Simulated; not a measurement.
Input structure:

```
CELL_PARAMETERS angstrom
3.23690 0.00193 -0.00304
-1.61678 2.80035 0.00607
-0.00358 0.00619 3.79794
ATOMIC_POSITIONS crystal
Er 0.00000 0.00000 0.00000
B 0.33309 0.66655 0.50000
B 0.66691 0.33345 0.50000
```

Q: Give a crystallographic description of this input.

A: The formula is ErB$_{2}$. Strictly the space group is C2/m (No. 12, within 0.01 Å). It is a distorted form of a primitive hexagonal structure, space group P6/mmm (No. 191) within 0.25 Å: AlB₂ type. There are 3 atoms in the cell: 1 Er, 2 B. Er is linked to twelve B at 2.66 to 2.67 Å. The coordination shell of B holds six Er and three B (2.66 to 2.67 Å to Er, 1.87 Å to B). The bonds build a three-dimensional framework.

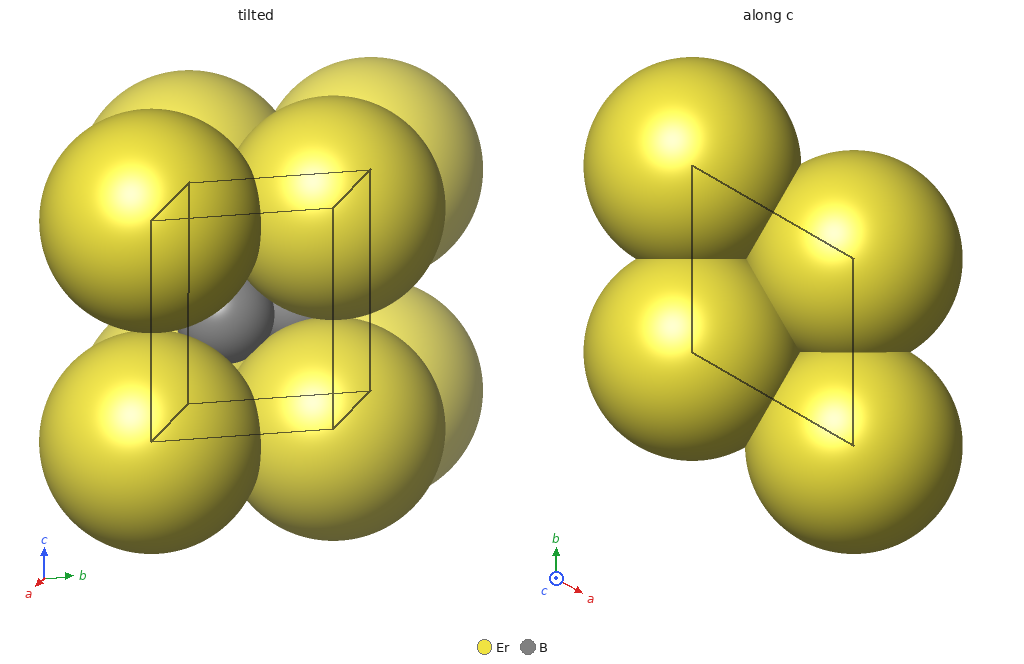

We look at a space-filling model of the crystal slightly off an axis and along the c axis. One unit cell is framed, with atoms on its boundary repeated.

Starting structure: a structure type known for this compound. It was relaxed at fixed volume with DFT PBE, scalar-relativistic, plane waves, PAW.

Timing: a run of the PBE fixed-volume relaxation behind this (3 atoms in its input) took 2.5 min (wall time) on 2 threads of Arm Neoverse V1, with a peak memory of 0.86 GiB. The host was shared, so the time is rough. The program was a development build.
